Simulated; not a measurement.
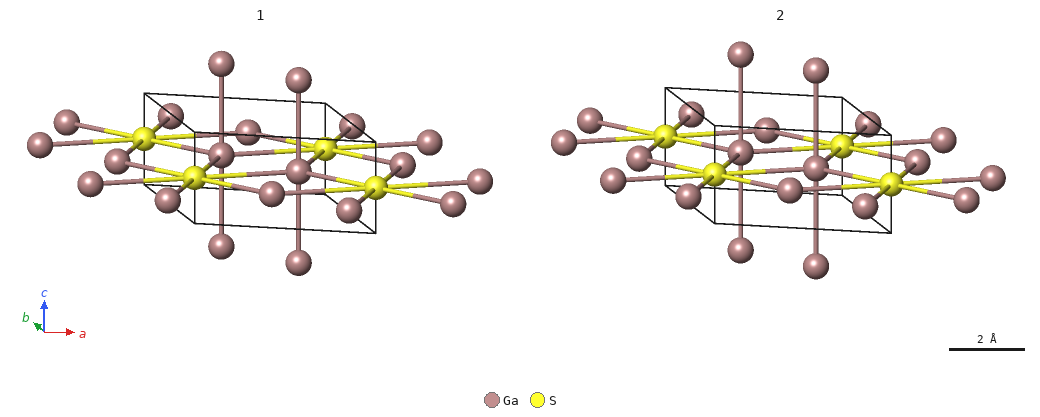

Two geometries of solid Ga₂S (a generated structure, set up in P6/mmm), drawn at one scale. One is the start of a relaxation, the other its converged end. Style: ball-and-stick. Shown: the cell of the calculation, slightly off an axis.

Computed with DFT PBE, scalar-relativistic, plane waves, PAW. (plane-wave cutoff 420 eV; k-point mesh 12 × 12 × 18; occupations gaussian; smearing width 0.1 eV; no spin polarisation; cell and atoms relaxed; force threshold 0.01 eV/Å; at most 80 steps)

Which of the two is the end point?

Structure 1 is the relaxed one. No atom moves by more than 0.005 Å relative to the cell. The volume changes by −1.8 %, with a = b 4.928 → 5.057 Å (+2.6 %), c 2.708 → 2.526 Å (−6.7 %). Some distances before and after: Ga–Ga 2.708 → 2.526 Å, Ga–S 2.845 → 2.920 Å. The space group stays P6/mmm (No. 191). Over 4 accepted moves (6 points after the start) the energy falls by 23.6 meV per atom. All forces vanish by symmetry, so only the cell relaxes. The pressure goes from −0.65 to −0.03 GPa. The line search rejected the trial step at point 3 of the run, counted from 0. The SCF was repeated once at an unchanged geometry on a basis and grid sized afresh for the cell, which shifted the energy by 0.1 meV per atom at most. Cost: 66 s on 1 thread of Intel(R) Xeon(R) Platinum 8488C (Sapphire Rapids) (shared host), peak memory 0.53 GiB.
